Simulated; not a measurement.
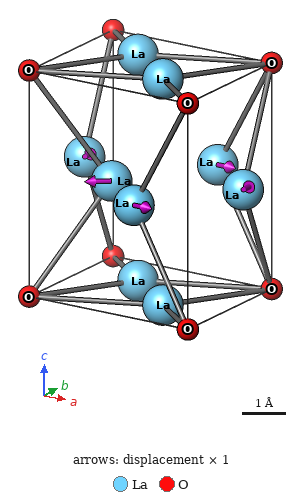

This is a relaxation of solid La5O (a generated structure, set up in P-62m) (coarse preliminary run). The starting structure is drawn; purple arrows show the displacements (the part carried along by the change of the cell is left out), at their true length.

A ball-and-stick model of the cell of the calculation, seen slightly off an axis.

Level of theory: DFT PBE, scalar-relativistic, plane waves, PAW.

The input:
```yaml
crystal:
  lattice:
    - [5.81733151, 0.0, 0.0]
    - [-2.90866575, 5.03795687, 0.0]
    - [0.0, 0.0, 5.4255847]
  atoms:
    - { symbol: La, position: [0.65997303, 0.0, 0.5] }
    - { symbol: La, position: [0.66666667, 0.33333333, 0.0] }
    - { symbol: La, position: [0.34002697, 0.34002697, 0.5] }
    - { symbol: La, position: [0.0, 0.65997303, 0.5] }
    - { symbol: La, position: [0.33333333, 0.66666667, 0.0] }
    - { symbol: O, position: [0.0, 0.0, 0.0] }
basis:
  ecutwfc: 420
kpoints:
  mp_grid: { grid: [3, 3, 4] }
hamiltonian:
  xc: pbe
scf:
  occupations: { method: gaussian, width: 0.1 }
  lower_state_search: "off"
output:
  forces: true
  stress: true
  eigenvalues: true
relax:
  adjacent_minimum: "off"
  f_tol: 0.04
  max_steps: 70
  cell: { stress_tol: 0.4 }
```

Run as
```bash
dft run input.yaml --threads 1 --pin off --max-ram 2560MiB --backend cpu --events-out ev --progress --plain --runs-dir out
```

Q: Atoms of which element are displaced furthest, and by how much?

A: Lanthanum: up to 0.67 Å, against 0.00 Å for oxygen.

Q: What happened in the run?

A: The largest moves relative to the cell, 0.67 Å, are those of La1, La3 and La4. La1 goes along +a. O stays in place. The volume changes by +13.8 %, with a = b 5.817 → 7.937 Å (+36.4 %), c 5.426 → 3.317 Å (−38.9 %). Some distances before and after: La1–La1 5.426 → 3.317 Å, La1–La3 3.325 → 5.203 Å, La2–La5 3.359 → 4.583 Å, La2–O6 3.359 → 4.583 Å. Among the angles between lasting bonds that change: O6–La4–O6 107.8° → 78.6°, La1–O6–La1 107.8° → 78.6°, La1–O6–La3 61.4° → 84.2°. The space group stays P-62m (No. 189). After 19 accepted moves (25 points after the start) the energy has fallen by 484 meV per atom. The largest force component goes from 1.1 to 0.00021 eV/Å. Pressure: 2.79 GPa at the start and −0.12 GPa at the end. The line search rejected the trial steps at points 11, 13, 21 of the run, counted from 0. The SCF was repeated 3 times at an unchanged geometry on a basis and grid sized afresh for the cell, which shifted the energy by 73.2 meV per atom at most.

Limits of the set-up: without a dispersion correction the spacing of layers or molecules that only dispersion holds together is unreliable.

The PBE cell relaxation behind this (6 atoms in its input) took 6.5 min (wall time) on one thread of Intel Xeon at 2.5 GHz (Skylake/Cascade Lake), with a peak memory of 0.42 GiB. The host was shared, and the program was a development build.
